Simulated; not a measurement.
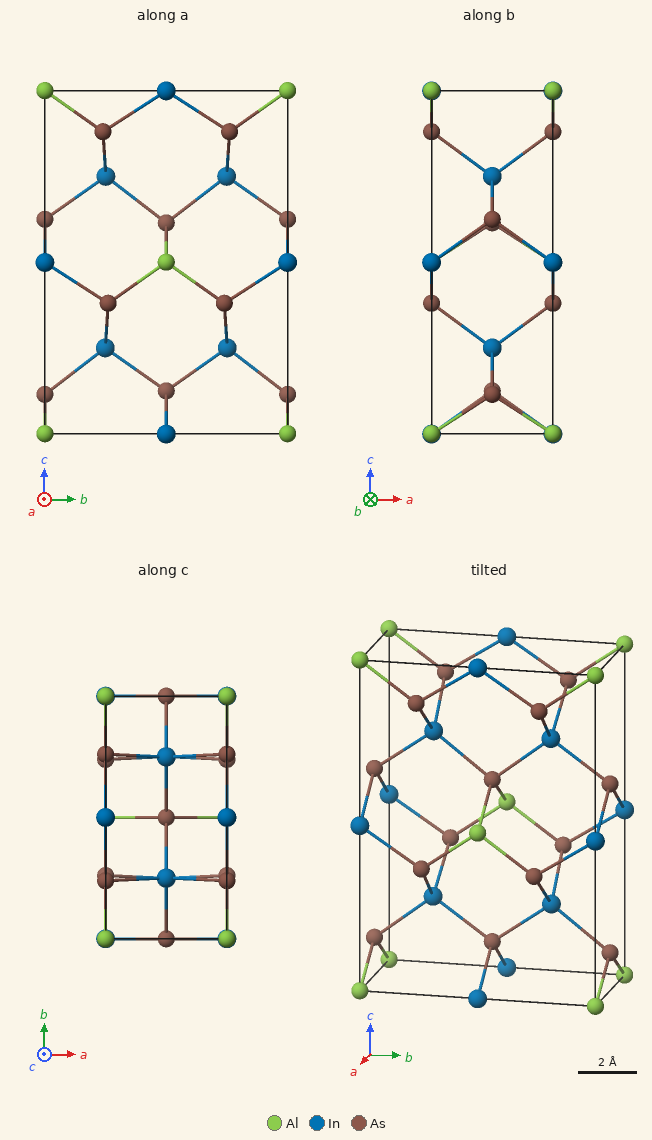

Ball-and-stick representation of a periodic structure, projected along the a axis, along the b axis, along the c axis and slightly off an axis. The wireframe shows the conventional unit cell.

Lattice parameters: a = 4.2414 Å, b = 8.4836 Å, c = 11.9929 Å, α = 90.000°, β = 90.000°, γ = 90.000°.

Give the structure in the form of a CIF in P1 with every atom of the cell, with free fractional coordinates to two decimals.

```cif
data_structure
_symmetry_space_group_name_H-M 'P 1'
_symmetry_Int_Tables_number 1
_cell_length_a 4.2414
_cell_length_b 8.4836
_cell_length_c 11.9929
_cell_angle_alpha 90.000
_cell_angle_beta 90.000
_cell_angle_gamma 90.000
_cell_volume 431.53
loop_
_atom_site_label
_atom_site_type_symbol
_atom_site_fract_x
_atom_site_fract_y
_atom_site_fract_z
_atom_site_occupancy
Al1 Al 0.00 0.50 0.50 1
In1 In 0.50 0.25 0.75 1
In2 In 0.50 0.75 0.75 1
In3 In 0.00 0.50 0.00 1
As1 As 0.50 0.50 0.61 1
As2 As 0.00 0.24 0.88 1
As3 As 0.00 0.76 0.88 1
As4 As 0.50 0.50 0.1250 1
Al2 Al 0.00 0.00 0.00 1
In4 In 0.50 0.75 0.25 1
In5 In 0.50 0.25 0.25 1
In6 In 0.00 0.00 0.50 1
As5 As 0.50 0.00 0.11 1
As6 As 0.00 0.74 0.38 1
As7 As 0.00 0.26 0.38 1
As8 As 0.50 0.00 0.6250 1
```

The structure was taken from a structure type filled with these elements by a generator (whether the compound takes this form wasn't checked). Earlier steps of the study, as a rule a relaxation of our own, may have changed the cell and positions, so they can lie some per cent off the listed ones. It went into a calculation with the program.

Time and hardware: the PBE band structure behind this (8 atoms in its input) took 22 s (wall time) on 4 threads of Arm Neoverse V2, with a peak memory of 1 GiB. The command was `dft run input.yaml --threads 4 --pin off --max-ram 6451MiB --backend cpu --events-out ev --progress --plain --runs-dir out`. The host was shared, and the program was a development build.
